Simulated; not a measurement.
Ni₃Ge

```cif
data_structure
_symmetry_space_group_name_H-M 'P 1'
_symmetry_Int_Tables_number 1
_cell_length_a 4.7557
_cell_length_b 4.7557
_cell_length_c 4.7557
_cell_angle_alpha 90.000
_cell_angle_beta 90.000
_cell_angle_gamma 90.000
_cell_volume 107.56
loop_
_atom_site_label
_atom_site_type_symbol
_atom_site_fract_x
_atom_site_fract_y
_atom_site_fract_z
_atom_site_occupancy
Ni1 Ni 0.50000 0.00000 0.00000 1
Ni2 Ni 0.00000 0.50000 0.50000 1
Ni3 Ni 0.00000 0.50000 0.00000 1
Ni4 Ni 0.50000 0.00000 0.50000 1
Ni5 Ni 0.00000 0.00000 0.50000 1
Ni6 Ni 0.50000 0.50000 0.00000 1
Ge1 Ge 0.00000 0.00000 0.00000 1
Ge2 Ge 0.50000 0.50000 0.50000 1
```

Space group Im-3m; a structure generated by program, which may or may not match a known phase; computed without spin polarisation.

The calculation used an electronic-structure code, DFT PBE, scalar-relativistic, plane waves, PAW.

**What can the converged valence pseudo-density and electron localisation function tell about the bonding?**

Ni–Ni (2.38 Å): the density is about 0.36 e/Å³ at the midpoint; the ELF is about 0.25 at the midpoint; no shared electron pair shows on this line.
Ni–Ge (2.38 Å): ρ at the midpoint is about 0.42 e/Å³; the ELF is about 0.40 at the midpoint.

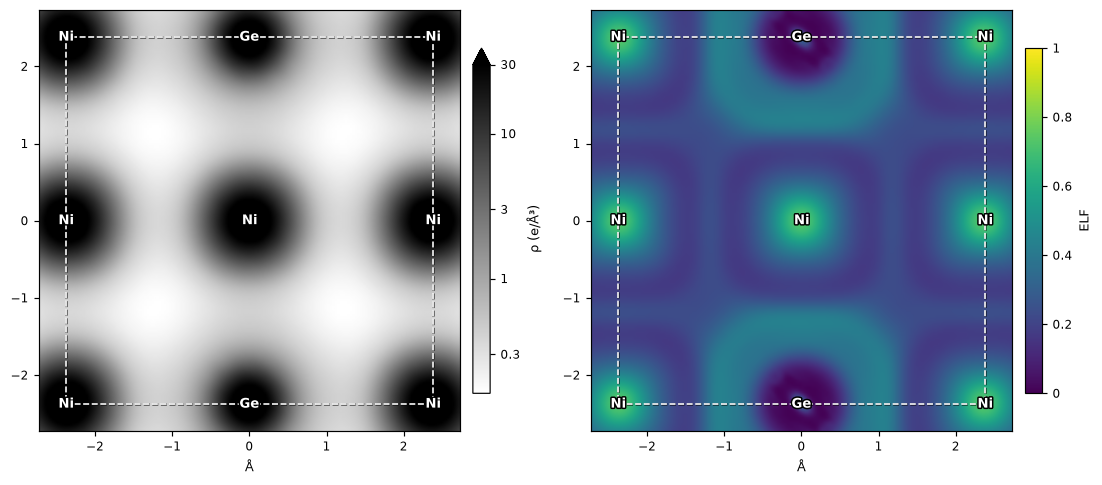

Computed valence pseudo-density and electron localisation function on the (010) plane of the conventional cell, in this order. 

Timing: the PBE cell relaxation behind this (4 atoms in its input) took 39 s of wall time on one thread of Arm Neoverse V2, with a peak memory of 0.47 GiB. Command: `dft run input.yaml --threads 1 --pin off --max-ram 2560MiB --backend cpu --events-out ev --progress --plain --runs-dir out`. The host was shared, and the program was a development build.
